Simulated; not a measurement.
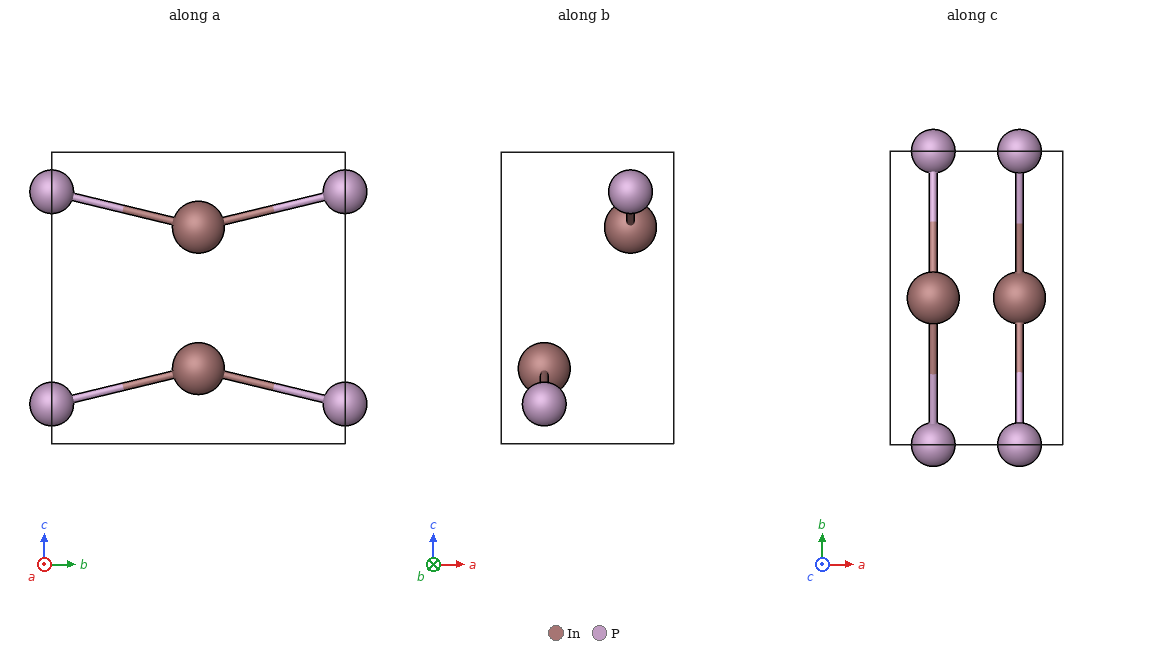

Shown here is a ball-and-stick view of the crystal, taken along the a axis, along the b axis and along the c axis. Thin lines show the conventional unit cell, with boundary atoms drawn in all their periodic places.

Lattice parameters: a = 3.2387 Å, b = 5.5077 Å, c = 5.4725 Å, α = 90.000°, β = 90.000°, γ = 90.000°.

Question: Write down what is shown as a CIF with its space group and independent sites, with free fractional coordinates to two decimals.

Answer:
```cif
data_structure
_symmetry_space_group_name_H-M 'P m m a'
_symmetry_Int_Tables_number 51
_cell_length_a 3.2387
_cell_length_b 5.5077
_cell_length_c 5.4725
_cell_angle_alpha 90.000
_cell_angle_beta 90.000
_cell_angle_gamma 90.000
_cell_volume 97.62
loop_
_atom_site_label
_atom_site_type_symbol
_atom_site_symmetry_multiplicity
_atom_site_Wyckoff_symbol
_atom_site_fract_x
_atom_site_fract_y
_atom_site_fract_z
_atom_site_occupancy
In1 In 2 f 0.25 0.50 0.26 1
P1 P 2 e 0.75 0.00 0.86 1
```

Its origin is a random cell made by a generator, so it need not be a real form of the compound. Cell shown after relaxation with DFT PBE, scalar-relativistic, plane waves, PAW.

The PBE cell relaxation behind this (4 atoms in its input) took 2.4 min on one thread of AMD EPYC 7R43 (Zen 3), with a peak memory of 0.7 GiB. Launch command: `dft run input.yaml --threads 1 --pin off --max-ram 2560MiB --backend cpu --events-out ev --progress --plain --runs-dir out`. The host was shared with other jobs. The program was a development build.
